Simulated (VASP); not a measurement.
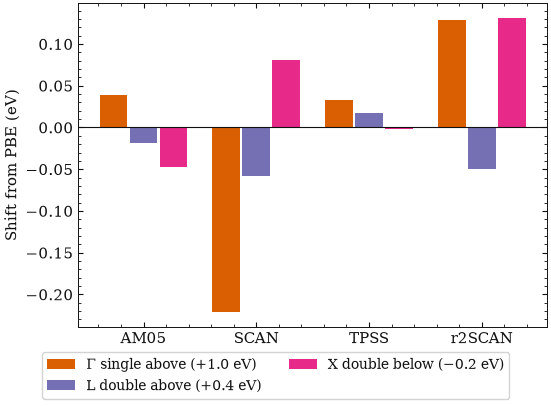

Levels near the Fermi level of WC, space group Fd-3m, 4 atoms in the primitive cell (cubic a = 5.774 Å), a metal, by five methods on one cell, as shifts from PBE. Each level is counted from the Fermi level of its run and named by k point, degeneracy (spin aside) and side; the legend gives its PBE energy.

Q: Which method departs most from PBE, and how?

A: SCAN: it moves Γ single above by −0.22 eV, L double above by −0.06 eV and X double below by +0.08 eV.

```
method  Γ single above (eV)  L double above (eV)  X double below (eV)
  AM05                 1.07                 0.43                −0.23
   PBE                 1.03                 0.45                −0.19
  SCAN                 0.81                 0.39                −0.10
  TPSS                 1.06                 0.46                −0.19
r2SCAN                 1.16                 0.40                −0.06
```

Settings. AM05: VASP PAW PBE potentials, release 64 (W_sv, C), 6×6×6 k mesh, 520 eV cutoff, Fermi-Dirac smearing of 0.05 eV (VASP 6.6.1). PBE: VASP PAW PBE potentials, release 64 (W_sv, C), 6×6×6 k mesh, 520 eV cutoff, Fermi-Dirac smearing of 0.05 eV (VASP 6.6.1). SCAN: VASP PAW PBE potentials, release 64 (W_sv, C), 6×6×6 k mesh, 520 eV cutoff, Fermi-Dirac smearing of 0.05 eV (VASP 6.6.1). TPSS: VASP PAW PBE potentials, release 64 (W_sv, C), 6×6×6 k mesh, 520 eV cutoff, Fermi-Dirac smearing of 0.05 eV (VASP 6.6.1). r2SCAN: VASP PAW PBE potentials, release 64 (W_sv, C), 6×6×6 k mesh, 520 eV cutoff, Fermi-Dirac smearing of 0.05 eV (VASP 6.6.1). No run carries moments or holds spin-orbit coupling.

Spin-orbit coupling is left out, which matters for W. The k mesh is thin for a metal, so its Fermi level is uncertain by some hundredths of an eV. The usual form of WC is hexagonal. AM05, SCAN, TPSS and r2SCAN: the PAW data sets were made with another functional. The Fermi levels are those of this mesh and smearing.

Wall-clock times with 4 atoms in the input: PBE band structure, 49 s; AM05 band structure, 54 s; r2SCAN band structure, 2.3 min; SCAN band structure, 2.3 min; TPSS band structure, 2.4 min. They ran on one MPI rank of Intel Xeon 6975P-C (Granite Rapids). Launch command: `mpirun -np 1 vasp_std > vasp.out`. The times give a sense of scale, and aren't a controlled comparison. The hosts were shared, so the times are rough.
